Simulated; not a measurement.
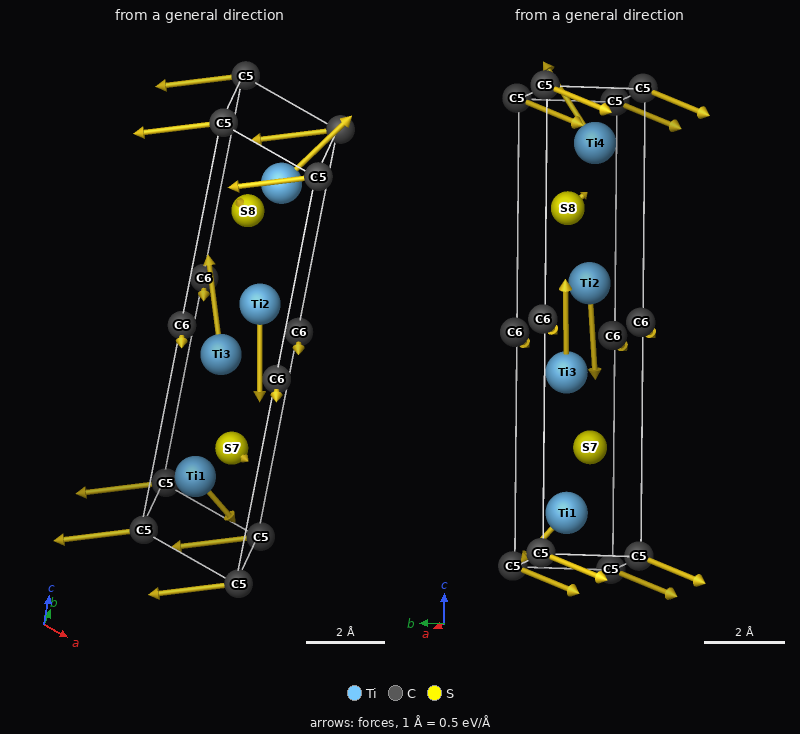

An orthographic spheres-only view of the structure, from two general directions. The parallelepiped is the cell (the run's own, in a reduced setting). The arrows are the computed forces on the atoms.

System: Ti₂CS. Run with an electronic-structure code, DFT, PAW plane waves, r2SCAN and these settings: an energy cutoff of 500 eV, k-points about 0.37 Å⁻¹ apart, Gaussian smearing of 0.13 eV, collinear spins.

### Are the atoms in equilibrium?

No. The atoms still feel forces of up to about 1.1 eV/Å, far above a usual threshold of 0.01 to 0.03 eV/Å.

The structure is a known structure type with the cell strained and the atoms shaken on purpose; no relaxation was done. It went into a calculation with the program.

Time and hardware: the run behind this (8 atoms in its input) took 2.1 min of wall time on one thread (processor not recorded). The program was a development build.
